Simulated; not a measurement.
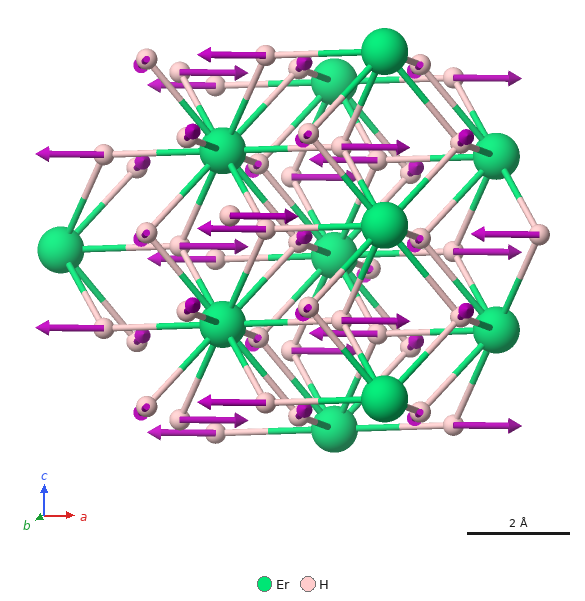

A relaxation of a crystal of ErH4 (a generated structure, set up in I4/m) (coarse preliminary run). The starting structure is drawn; purple arrows show the displacements (the part carried along by the change of the cell is left out), 3 times their true length.

A ball-and-stick model of the atoms within 5.0 Å of the atom that moves most (axes of the conventional cell (2 times the calculation's cell)), seen from a free direction. Lengths and directions refer to the drawn axes.

The calculation used DFT PBE, scalar-relativistic, plane waves, PAW; 4f electrons in the core of a trivalent norm-conserving potential. Settings: plane-wave cutoff 770 eV; k-point mesh 6 × 6 × 6; occupations gaussian; smearing width 0.1 eV; no spin polarisation; cell and atoms relaxed; force threshold 0.04 eV/Å; at most 70 steps.

Which element moves most?

Answer. Hydrogen: up to 0.45 Å, against 0.00 Å for erbium.

Describe the change and its energy.

Answer. Over 7 accepted moves (8 points after the start) the energy falls by 1.187 eV per cell of the calculation. Largest force component: 0.5 eV/Å at the start, 0.0015 eV/Å at the end. The pressure goes from −13.41 to −0.15 GPa. The SCF was repeated once at an unchanged geometry on a basis and grid sized afresh for the cell, which shifted the energy by 0.2 meV per cell of the calculation at most. The largest moves relative to the cell, 0.45 Å, are those of H atoms. Er stays in place. The drawn cell changes as follows: a = b 5.477 → 4.403 Å (−19.6 %), c 3.442 → 3.664 Å (+6.5 %); the volume changes by −31.2 %. Some distances before and after: Er–H 3.482 → 2.390 Å, Er–Er 3.442 → 3.664 Å, Er–H 2.433 → 2.229 Å, Er–H 2.445 → 2.392 Å. New near contacts form, among them: Er–H (3.48 → 2.39 Å). Among the angles between lasting bonds that change: Er–H–Er 90.0° → 110.5°, Er–H–Er 120.6° → 102.8°. The space group (tolerance 0.01 Å) goes from I4/m (No. 87) to I4/mmm (No. 139). Cost: 29 s on 1 thread of Arm Neoverse V2, with other jobs on the host, peak memory 0.35 GiB.
